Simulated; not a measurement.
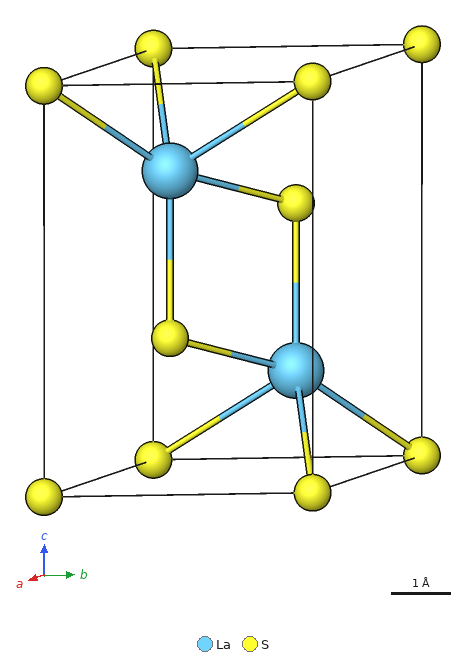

Phonons of solid La₂S₃ (a generated structure), space group P-3m1 (No. 164), at the zone centre. The picture is a ball-and-stick view of the cell of the calculation, seen slightly off an axis.

Theory: DFT PBE, scalar-relativistic, plane waves, PAW. Set-up: plane-wave cutoff 420 eV; k-point mesh 6 × 6 × 4; occupations fixed; no spin polarisation.

Frequencies are those without the non-analytic (LO–TO) term.

Q: Which optical modes does it have, at what frequencies, and is it stable there?

A: The calculation's cell holds 5 atoms, so there are 12 optical modes, in 8 levels. The optical modes span 2E_g + 2A₁g + 2E_u + 2A₂u. No level is unstable.

```csv
level,symmetry,frequency (cm⁻¹),activity
1,E_g,74,Raman-active
2,A₁g,127,Raman-active
3,E_u,133,infrared-active
4,A₂u,147,infrared-active
5,A₁g,227,Raman-active
6,A₂u,234,infrared-active
7,E_u,238,infrared-active
8,E_g,257,Raman-active
```

The displacement patterns (one member of each degenerate set), 6 of the levels:

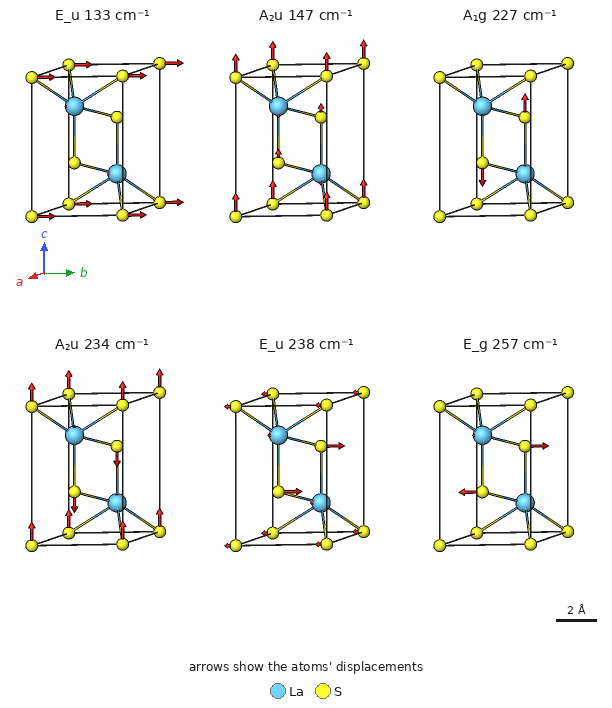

Time and hardware: the PBE phonon run behind this took 6.2 min on one thread of Arm Neoverse V2, with a peak memory of 1.1 GiB. Launch command: `dft run input.yaml --threads 1 --pin off --max-ram 2560MiB --backend cpu --events-out ev --progress --plain --runs-dir out`. The host was shared, so the time is rough. The program was a development build.
